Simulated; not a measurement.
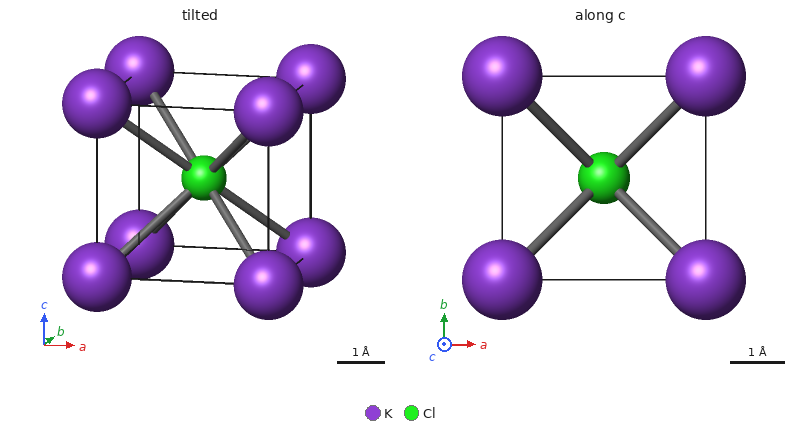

Ball-and-stick drawing of the structure, looking slightly off an axis and along the c axis. Lines trace the edges of the conventional unit cell.

KCl, caesium chloride (CsCl, B2) type, space group Pm-3m (No. 221), a = 3.786 Å, b = 3.786 Å, c = 3.786 Å, α = 90.00°, β = 90.00°, γ = 90.00°. Its origin is a structure type filled with these elements by a generator (whether the compound takes this form wasn't checked). The cell was then strained or its atoms displaced on purpose. It was run through an electronic-structure code as a DFT input.

This one geometry was computed with an electronic-structure code (DFT, plane waves, PAW) at three levels of theory: PBE, r2SCAN and HSE06. It was relaxed with r2SCAN and then strained.

**How does the band gap change with the level of theory?**

PBE: a gap of 4.98 eV, indirect; r2SCAN: a gap of 5.74 eV, indirect; HSE06: a gap of 6.31 eV, indirect.

**Collect the results in a table.**

| level | cutoff (eV) | k-mesh of the run's cell | gap (eV) | pressure (GPa) |
| --- | --- | --- | --- | --- |
| PBE | 420 | 8×8×8 | 4.98 | 0.8 |
| r2SCAN | 500 | 8×8×8 | 5.74 | -0.3 |
| HSE06 | 420 | 6×6×6 | 6.31 | 0.4 |

Gaps are taken on the k-mesh, the band path or extra points of each run.

Wall time of the runs with 2 atoms in the input: PBE single point, 0.58 s; r2SCAN single point, 1.1 s; HSE06 single point, 15 s. They ran on 4 threads (processor not recorded). Launch command: `dft run input.yaml --threads 4 --pin off --max-ram 3686MiB --backend cpu --events-out ev --progress --plain --runs-dir out`. Each time covers all that its run computed. The program was a development build.
